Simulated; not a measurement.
**BN (slab): density, localisation and related maps**

The calculation's input:

```
crystal:
  lattice:
    - [2.5081782805, 0.0, 0.0]
    - [-1.2540891402, 2.1721461081, 0.0]
    - [0.0, 0.0, 17.5]
  atoms:
    - { symbol: B, position: [0.3333333333, 0.6666666667, 0.2571428571] }
    - { symbol: "N", position: [0.6666666667, 0.3333333333, 0.2571428571] }
    - { symbol: B, position: [0.5, 0.5, 0.5302857143] }
    - { symbol: "N", position: [0.1666666667, 0.8333333333, 0.5302857143] }
basis:
  ecutwfc: 420
kpoints:
  mp_grid: { grid: [12, 12, 1] }
hamiltonian:
  xc: pbe
  pseudopotentials: { kind: paw, paw: { folder: soft_1 } }
  dispersion: d3bj
scf:
  occupations: { method: gaussian, width: 0.05 }
output:
  forces: true
  eigenvalues: true
  write_density: true
  write_potential: true
  elf: true
  volumetric_format: npy
efield:
  axis: 3
  dipole_correction: true
  ramp_width: 0.04
```

Run with:

```sh
dft run input.yaml --threads 1 --pin off --max-ram 3072MiB --backend cpu --events-out ev --progress --plain --runs-dir out
```

A point of a scan over the structure, not its minimum; PAW files of the earlier set (soft_1).

Theory: DFT PBE+D3(BJ), scalar-relativistic, plane waves, PAW.

The density is the valence pseudo-density of a PAW calculation; it isn't the true density close to the nuclei.

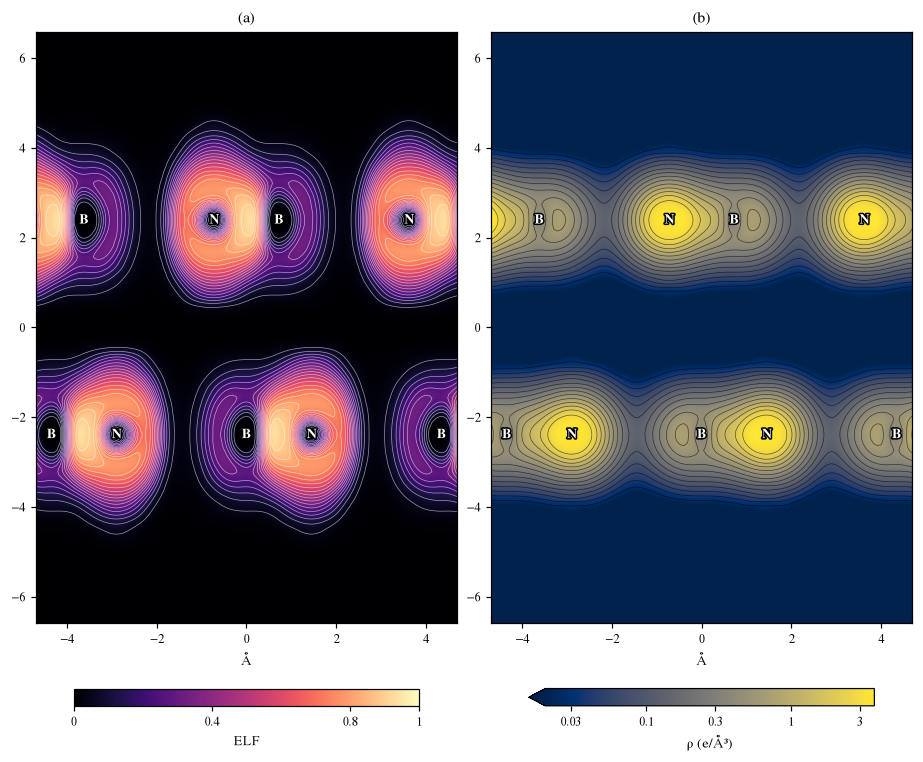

Figure 1. (a) electron localisation function; (b) valence pseudo-density on the (110) plane of the calculation cell, a cut from vacuum to vacuum.

What does the map show?

Answer. The plane passes through B and N nuclei.
B–N (1.45 Å): ρ at the midpoint is about 1.8 e/Å³; the ELF peaks at about 0.95 between the atoms (a polar covalent bond).
The density dies away to nearly zero in the vacuum.

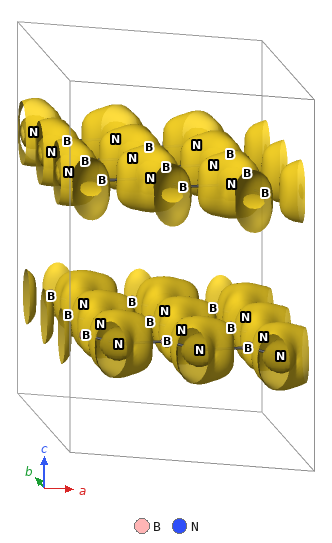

Figure 2. Isosurface of the ELF at 0.7 (yellow), seen slightly off an axis. Only the valence region is drawn (cores and ρ < 0.01 e/Å³ removed). Sticks mark near contacts.

Describe the localisation domains.

Answer. The surface consists of two regions on N in which the atom's valence shell and bonds are merged, counted in one cell of 4 atoms. Counts are for one cell; the picture repeats the cell along the surface.

Does the calculation make it a metal, or give it a gap?

Answer. It is gapped, with a Kohn–Sham gap of 4.4 eV on the k-point mesh (the band edges may lie off the mesh, which would make the gap smaller).

The PBE+D3(BJ) single point behind this (4 atoms in its input) needed 8.8 s of wall time on one thread of Arm Neoverse V1, with a peak memory of 0.34 GiB. The host was shared, and the program was a development build.
